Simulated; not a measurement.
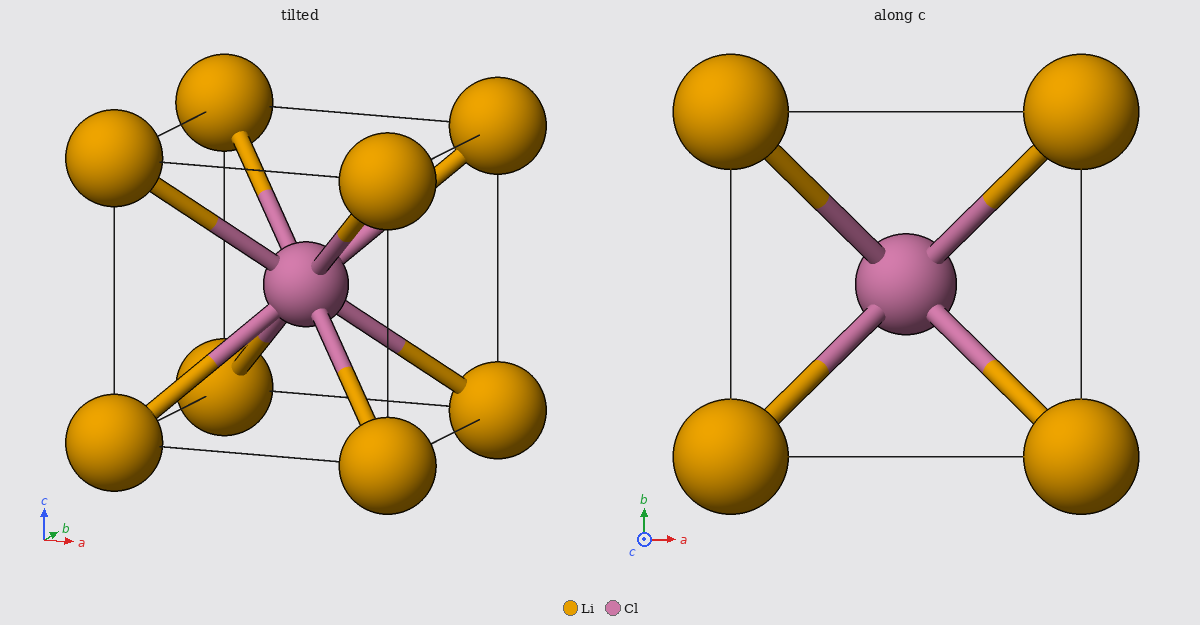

Crystal structure, ball-and-stick style, seen slightly off an axis and along the c axis. The unit cell is drawn as a box.

LiCl, a = 3.324 Å, b = 3.271 Å, c = 3.271 Å, α = 90.00°, β = 90.00°, γ = 90.00°. Strictly the space group is P4/mmm (No. 123, within 0.01 Å). It is a distorted form of a primitive cubic structure, space group Pm-3m (No. 221) within 0.25 Å: caesium chloride (CsCl, B2) type. It derives from a structure type filled with these elements by a generator (whether the compound takes this form wasn't checked). The cell was then strained or its atoms displaced on purpose. It went into a calculation with the program.

This one geometry was computed with an electronic-structure code (DFT, plane waves, PAW) at three levels of theory: r2SCAN, PBE and HSE06. It was relaxed with r2SCAN and then strained.

How does the band gap change with the level of theory?

PBE: a gap of 4.31 eV, indirect; r2SCAN: a gap of 5.13 eV, indirect; HSE06: a gap of 5.57 eV, indirect.

Collect the results in a table.

| level | cutoff (eV) | k-mesh of the run's cell | gap (eV) | pressure (GPa) |
| --- | --- | --- | --- | --- |
| r2SCAN | 500 | 8×8×8 | 5.13 | -0.5 |
| PBE | 420 | 8×8×8 | 4.31 | -0.2 |
| HSE06 | 420 | 6×6×6 | 5.57 | -0.7 |

Gaps are taken on the k-mesh, the band path or extra points of each run.

Wall time of the runs with 2 atoms in the input: PBE single point, 0.67 s; r2SCAN single point, 1.5 s; HSE06 single point, 15 s. They ran on 4 threads of Arm Neoverse V1. Launch command: `dft run input.yaml --threads 4 --pin off --max-ram 3686MiB --backend cpu --events-out ev --progress --plain --runs-dir out`. Each time covers all that its run computed. The hosts were shared, and the program was a development build.
